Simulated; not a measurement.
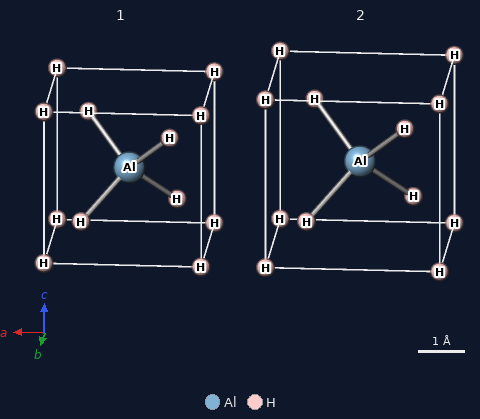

Two geometries of crystalline AlH$_{5}$ (a generated structure, set up in P-43m) (coarse preliminary run), drawn at one scale. One is the start of a relaxation, the other its converged end. The picture is a ball-and-stick view of the cell of the calculation, seen from a free direction.

Level of theory: DFT PBE, scalar-relativistic, plane waves, PAW. Settings: plane-wave cutoff 420 eV; k-point mesh 4 × 4 × 4; occupations gaussian; smearing width 0.1 eV; no spin polarisation; cell and atoms relaxed; force threshold 0.04 eV/Å; at most 70 steps.

Which geometry has the lower energy?

Answer. Structure 1 is the relaxed one. The largest moves relative to the cell, 0.004 Å, are those of H atoms. Al stays in place. The volume changes by −26.6 %, with a = b = c 3.830 → 3.455 Å (−9.8 %). Some distances before and after: Al–H 1.878 → 1.690 Å. The space group stays P-43m (No. 215). The energy falls by 0.731 eV per cell of the calculation in 2 accepted moves (3 points after the start). The largest force component goes from 0.4 to 0.03 eV/Å. The pressure goes from −12.39 to 0.05 GPa. The SCF was repeated once at an unchanged geometry on a basis and grid sized afresh for the cell, which shifted the energy by 9.7 meV per cell of the calculation at most.

Limits of the set-up: the k-point mesh may be coarse for a cell with partly filled bands.

The PBE cell relaxation behind this (6 atoms in its input) needed 4.7 s of wall time on one thread of Intel Xeon at 2.7 GHz, with a peak memory of 0.31 GiB. Command: `dft run input.yaml --threads 1 --pin off --max-ram 2560MiB --backend cpu --events-out ev --progress --plain --runs-dir out`. The host was shared with other jobs. The program was a development build.
